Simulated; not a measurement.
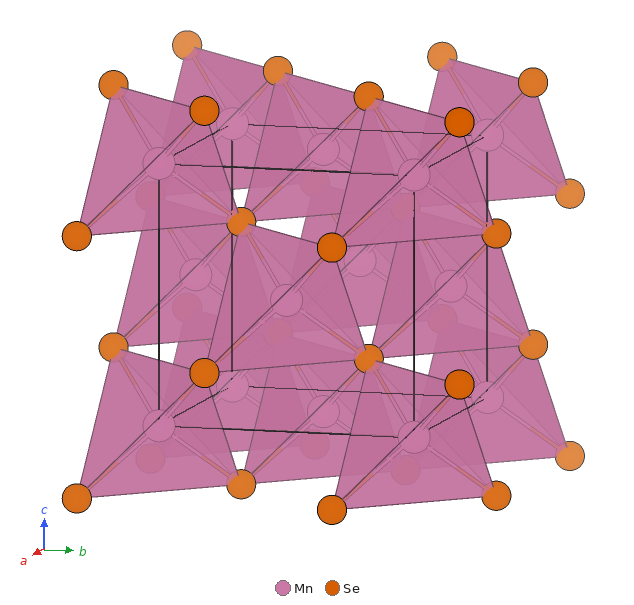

Polyhedral drawing of the structure, looking slightly off an axis. The edges of the conventional unit cell are marked. A few atoms beyond the faces are included. Cell: a = 6.05 Å, b = 6.05 Å, c = 6.05 Å, α = 90.00°, β = 90.00°, γ = 90.00°.

Where the cell comes from: a generated cell, made by putting these elements into a known structure type (the compound may or may not exist in this form). No relaxation was applied. It went into a calculation with the program.

Question: What structure is drawn here?

Answer: The formula is MnSe. The lattice is face-centred cubic and the space group F-43m (No. 216). In terms of structure types, this is zinc blende (sphalerite type). The cell comprises 4 formula units: 4 Mn, 4 Se. The polyhedra are MnSe4 tetrahedra; they share corners. Mn bonds to four Se in a tetrahedral arrangement at about 2.6 Å. The Se atoms are each bonded to four Mn in a tetrahedral arrangement at about 2.6 Å.

Setup: unnamed code, DFT, PAW plane waves, PBE+U; plane waves to 420 eV, k-points about 0.26 Å⁻¹ apart, Fermi-Dirac smearing of 0.015 eV, U_eff = 4.94 eV on Mn d, collinear spins.

Question: Which atoms carry magnetic moments in this run, and how do they order?

Answer: The state reached is antiferromagnetic. Sizes: Mn 4.5 μB; net moment 0.0 μB in the run's cell of 4 atoms.

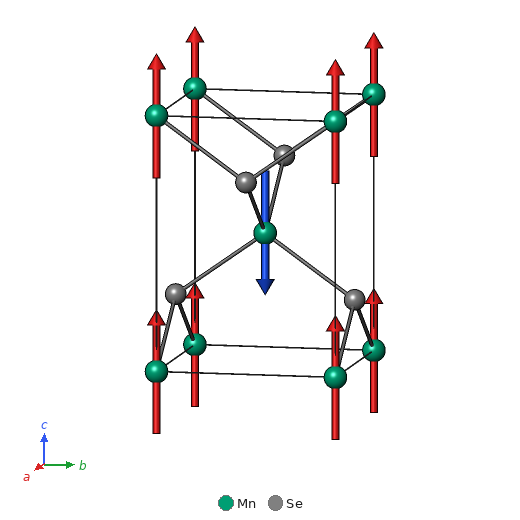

Site moments above 0.25 μB as arrows, small induced ones on non-metal atoms left out (red along the largest or up, blue against, purple across). The run's cell of 4 atoms is drawn, so axes and origin can differ from the first picture.

Question: Classify it as metallic or gapped, with the value.

Answer: A semiconductor at this level, with a gap of 2.00 eV on the k-mesh.

Question: What are the atomic charges by Bader's partition?

Answer: Mn +1.14 e; Se -1.14 e.

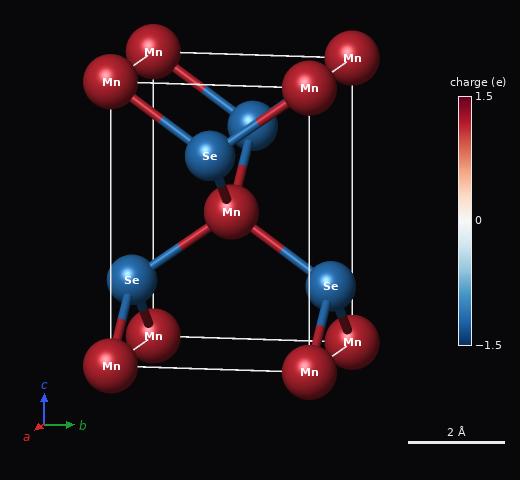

The atoms coloured by those charges. The run's cell of 4 atoms is drawn, so axes and origin can differ from the first picture.

Question: Can this geometry be taken as optimised?

Answer: No. All forces vanish to within 0.01 eV/Å. The pressure is -0.5 GPa, so the cell would contract.

Time and hardware: the run behind this (4 atoms in its input) took 76 s of wall time on one thread (processor not recorded). The program was a development build.
